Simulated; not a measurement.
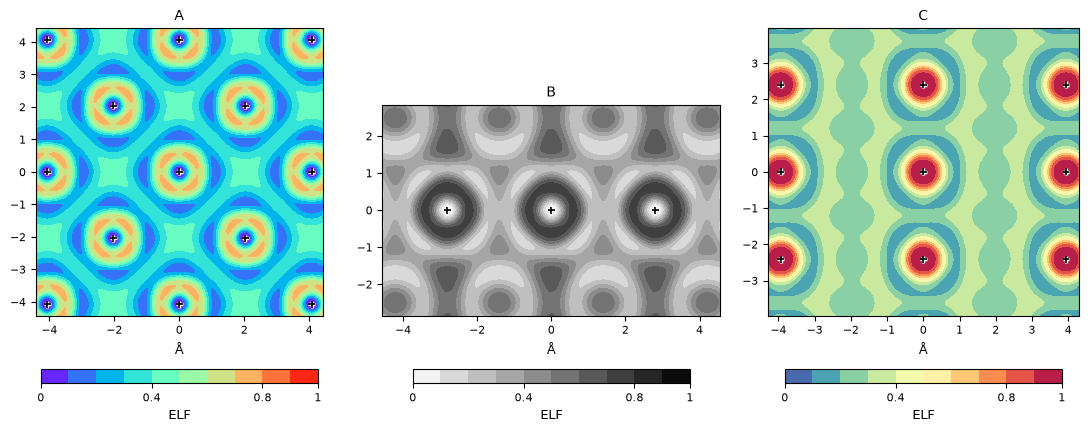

The ELF of 3 systems, each on a plane through atoms (crosses mark nuclei in the plane).

Theory: DFT, r2SCAN, plane waves (500 eV) with PAW, scalar-relativistic.

System 1: W, the (010) plane of the conventional cell. Space group Fm-3m; set up as W, fcc; a generated structure, not necessarily the stable one; changed on purpose from its base cell (volume × 1.04); computed pressure about −11 GPa in this cell.

```xyz
4
Lattice="4.0710 0.0000 0.0000 0.0000 4.0710 0.0000 0.0000 0.0000 4.0710" Properties=species:S:1:pos:R:3 pbc="T T T"
W     0.0000    0.0000    0.0000
W     2.0355    2.0355    0.0000
W     2.0355    0.0000    2.0355
W     0.0000    2.0355    2.0355
```

System 2: Ta, the (100) plane of the conventional cell. Space group P6₃/mmc; set up as Ta, hcp; a generated structure, not necessarily the stable one; changed on purpose from its base cell (volume × 0.92); computed pressure about 19 GPa in this cell.

```
Ta
1.0
     2.80667    0.00000    0.00000
    -1.40333    2.43064    0.00000
     0.00000    0.00000    4.98750
Ta
2
Direct
  0.33333 0.66667 0.25000
  0.66667 0.33333 0.75000
```

System 3: Co, the (100) plane of the conventional cell. Space group P6/mmm; set up as Co, omega (AlB2-type); a generated structure, not necessarily the stable one; a base cell at its own volume; spin-polarised.

```xyz
3
Lattice="3.9390 0.0000 0.0000 -1.9695 3.4113 0.0000 0.0000 0.0000 2.4099" Properties=species:S:1:pos:R:3 pbc="T T T"
Co    0.0000    0.0000    0.0000
Co    0.0000    2.2742    1.2050
Co    1.9695    1.1371    1.2050
```

Question: Which map belongs to which system?

Answer: Panel A is system 1, W: the plane holds W. W–W (2.88 Å): the ELF is about 0.35 at the midpoint. Panel B is system 2, Ta: the plane holds Ta. Ta–Ta (2.81 Å): the ELF is about 0.30 at the midpoint (no shared electron pair shows on this line). Panel C is system 3, Co: the plane holds Co. Co–Co (2.41 Å): the ELF is about 0.25 at the midpoint: no shared electron pair shows on this line.

Cost: 3 timed runs behind this (r2SCAN equation of state) took 7.7 s to 1.9 min of wall time each, on one thread of Intel Xeon Platinum 8259CL (Skylake/Cascade Lake). Launch command: `dft run input.yaml --threads 1 --pin off --max-ram 3584MiB --backend cpu --events-out ev --progress --plain --runs-dir out`. The hosts were shared, so the times are rough. The program was a development build.
